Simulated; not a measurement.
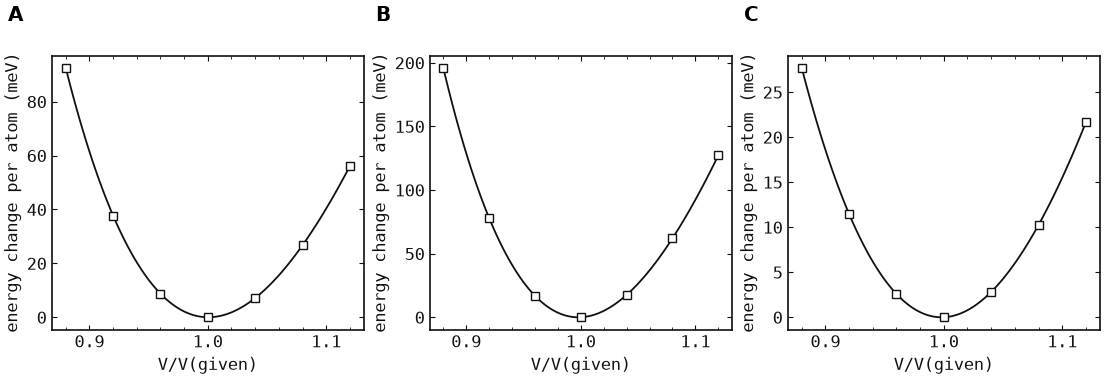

Each panel shows the energy change per atom against V/V(given) for one of these solids: Ba, Im-3m (No. 229), 67.1 Å³/atom; Cu, Fm-3m (No. 225), 12.3 Å³/atom; Rh, Fm-3m (No. 225), 14.3 Å³/atom.

How it was computed, with an electronic-structure code: plane-wave DFT, scalar-relativistic PAW made under PBE with cores redone for the functional, no dispersion; the given relaxed cell is scaled uniformly, energy at zero smearing counts from the unscaled cell, pressure at the given Fermi-Dirac smearing is positive in compression. Level: revPBE, no spin polarisation.

Q: Which panel belongs to which solid?

A: A is Cu (energy change per atom from 0.00 meV to 92.46 meV, V0 12.26 Å³/atom, B0 129 GPa); B is Rh (energy change per atom from 0 meV to 196 meV, V0 14.23 Å³/atom, B0 243 GPa); C is Ba (energy change per atom from 0.00 meV to 27.68 meV, V0 66.98 Å³/atom, B0 8.08 GPa).

Time and hardware: 21 timed runs behind this (revPBE equation of state) took 1.6 to 2.4 s of wall time each (median 1.8 s), on 4 threads (processor not recorded). The program was a development build.
